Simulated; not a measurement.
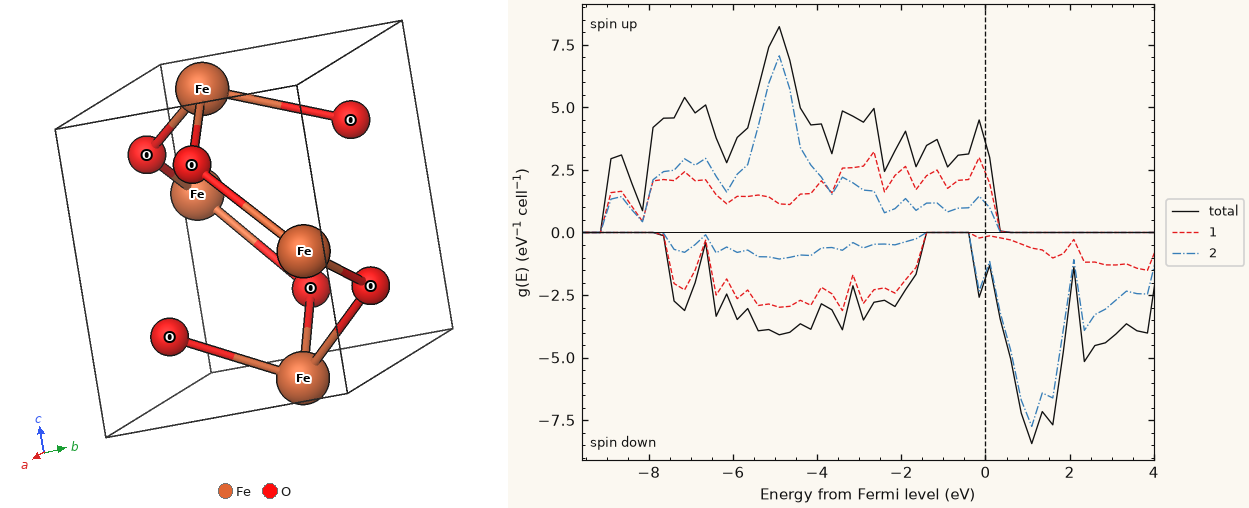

Density of states, beside the structure. Energies are counted from the Fermi level. The partial curves are projected on Löwdin-orthogonalised atomic shells. Spin-down states are drawn negative.

Calculation on Fe₂O₃, space group P1, 10 atoms in the cell, a distorted cell.

Method: DFT with r2SCAN, PAW plane waves, spin-polarised, 5×4×4 k mesh, Fermi-Dirac smearing of 0.013 eV.

### Assign each number in the legend. The candidates: Fe, O.

1 is O; 2 is Fe.

### What is the density of states at the Fermi level?

It is a metal. The density of states at the Fermi level is about 5.7 per eV and cell (mean within 0.25 eV), or 0.57 per atom.

This magnetic state lies 191 meV an atom above the lowest one found. The cell is at 15 GPa in this functional.

Cost: the run behind this (10 atoms in its input) took 2.4 min (wall time) on 2 threads (processor not recorded). The program was a development build.
